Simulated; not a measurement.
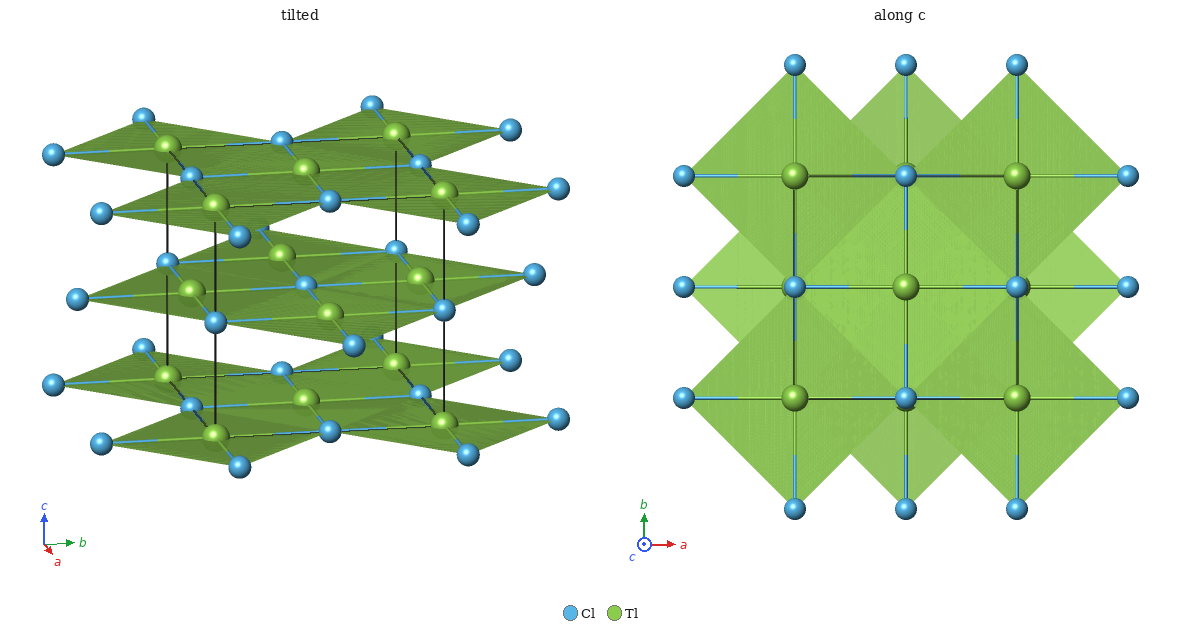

View slightly off an axis and along the c axis, drawn as a polyhedral model. The box is the drawn cell (a repeat of the simulation cell); atoms on or close to its faces, edges and corners are drawn wherever they repeat. Some atoms of the next cells are drawn as well.

TlCl, a = 6.343 Å, b = 6.343 Å, c = 6.477 Å, α = 90.00°, β = 90.00°, γ = 90.00°. Strictly the space group is I4/mmm (No. 139, within 0.01 Å). It is a distorted form of a face-centred cubic structure, space group Fm-3m (No. 225) within 0.25 Å: rock salt (NaCl type). It goes back to a structure type filled with these elements by a generator (whether the compound takes this form wasn't checked). The cell was then strained or its atoms displaced on purpose. It went into a calculation with the program.

This one geometry was computed with an electronic-structure code (DFT, plane waves, PAW) at three levels of theory: HSE06, r2SCAN and PBE. It was relaxed with r2SCAN and then strained.

> How does the band gap change with the level of theory?

PBE: a gap of 2.33 eV, direct; r2SCAN: a gap of 2.63 eV, direct; HSE06: a gap of 3.06 eV, direct.

> Collect the results in a table.

| level | cutoff (eV) | k-mesh of the run's cell | gap (eV) | pressure (GPa) |
| --- | --- | --- | --- | --- |
| HSE06 | 420 | 6×6×6 | 3.06 | 1.3 |
| r2SCAN | 500 | 8×8×8 | 2.63 | 0.6 |
| PBE | 420 | 8×8×8 | 2.33 | 1.5 |

Gaps are taken on the k-mesh, the band path or extra points of each run.

Wall time of the runs with 2 atoms in the input: PBE single point, 2.2 s; r2SCAN single point, 5 s; HSE06 single point, 77 s. They ran on 4 threads (processor not recorded). Launch command: `dft run input.yaml --threads 4 --pin off --max-ram 3686MiB --backend cpu --events-out ev --progress --plain --runs-dir out`. The times give a sense of scale, and aren't a controlled comparison. The program was a development build.
